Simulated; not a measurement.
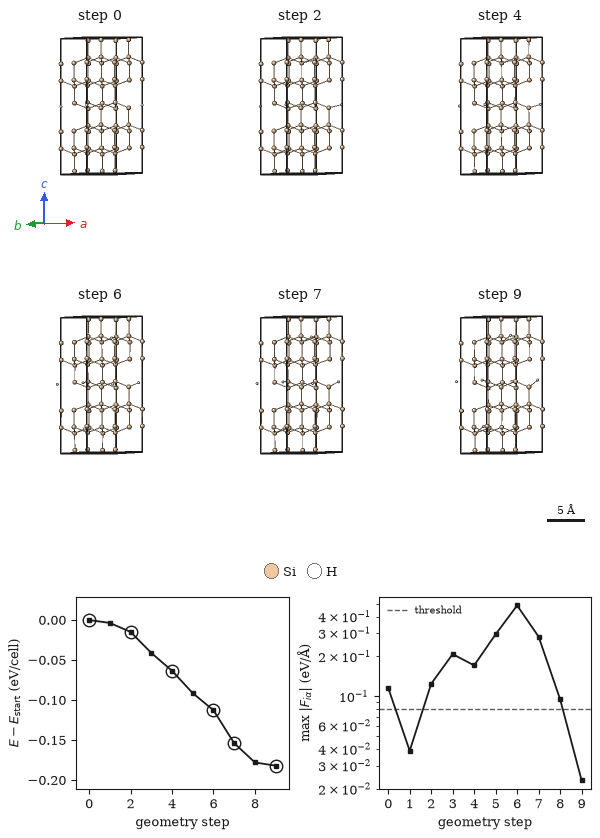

Frames of a relaxation of a defect cell of composition Si16H, marked on the history of the run. The picture is a ball-and-stick view of the conventional cell (3 times the calculation's cell) (origin shifted), seen from a free direction. Lengths and directions refer to the drawn axes.

It is an interstitial H in diamond Si. The run prepares the start of a later molecular dynamics calculation, from a guessed geometry.

These are results of DFT PBE-D3(BJ), scalar-relativistic, plane waves, PAW, not measurements.

Input file:
```yaml
crystal:
  lattice:
    - [0.0, 5.43, 5.43]
    - [5.43, 0.0, 5.43]
    - [5.43, 5.43, 0.0]
  atoms:
    - { symbol: Si, position: [0.0, 0.0, 0.0] }
    - { symbol: Si, position: [0.125, 0.125, 0.125] }
    - { symbol: Si, position: [0.0, 0.0, 0.5] }
    - { symbol: Si, position: [0.125, 0.125, 0.625] }
    - { symbol: Si, position: [0.0, 0.5, 0.0] }
    - { symbol: Si, position: [0.125, 0.625, 0.125] }
    - { symbol: Si, position: [0.0, 0.5, 0.5] }
    - { symbol: Si, position: [0.125, 0.625, 0.625] }
    - { symbol: Si, position: [0.5, 0.0, 0.0] }
    - { symbol: Si, position: [0.625, 0.125, 0.125] }
    - { symbol: Si, position: [0.5, 0.0, 0.5] }
    - { symbol: Si, position: [0.625, 0.125, 0.625] }
    - { symbol: Si, position: [0.5, 0.5, 0.0] }
    - { symbol: Si, position: [0.625, 0.625, 0.125] }
    - { symbol: Si, position: [0.5, 0.5, 0.5] }
    - { symbol: Si, position: [0.625, 0.625, 0.625] }
    - { symbol: H, position: [0.8156407, 0.3199868, 0.8105207], spin: 1.0 }
magnetization:
  spin_polarized: true
basis:
  ecutwfc: 420.0
kpoints:
  mp_grid: { grid: [2, 2, 2] }
hamiltonian:
  xc: pbe
  dispersion: d3bj
scf:
  occupations: { method: fermi_dirac, width: 0.02 }
  lower_state_search: "off"
relax:
  f_tol: 0.08
  max_steps: 25
  adjacent_minimum: "off"
```

Launched with:
```bash
dft run input.yaml --threads 1 --pin off --max-ram 3072MiB --backend cpu --events-out ev --progress --plain --runs-dir out
```

What happens along the run?

Answer. The atom that moves furthest is H17 (0.93 Å along [−2 2 1]). Largest moves by element: H 0.93 Å, Si 0.08 Å. The lattice vectors keep their values. Among the contacts that change: Si7–H17 2.210 → 1.685 Å, Si16–H17 2.231 → 1.991 Å, Si4–Si7 2.351 → 2.383 Å, Si4–Si11 2.351 → 2.335 Å. New near contacts form: Si7–H17 (2.21 → 1.68 Å). Among the angles between lasting bonds that change: Si4–Si11–Si16 109.5° → 106.9°. The energy falls by 0.182 eV per cell of the calculation in 9 geometry steps. The largest force component goes from 0.12 to 0.023 eV/Å. The forces were under the threshold at step 1 (counted from 0), but the run went on from there. The program noted that the starting moments weren't kept. The run took roughly 70 core-seconds on a shared host. From step 0 to 2: H17 moves most (0.16 Å), energy −14.8 meV per cell of the calculation. From step 2 to 4: H17 moves most (0.28 Å), energy −48.6 meV per cell of the calculation. From step 4 to 6: H17 moves most (0.31 Å), energy −49.3 meV per cell of the calculation. From step 6 to 7: H17 moves most (0.15 Å), energy −41.2 meV per cell of the calculation. From step 7 to 9: H17 moves most (0.26 Å), energy −28.1 meV per cell of the calculation.

Limits of the set-up: the k-point mesh may be coarse for a cell with partly filled bands; the periodic images lie only 7.7 Å apart, so the values are limited by the cell's size.
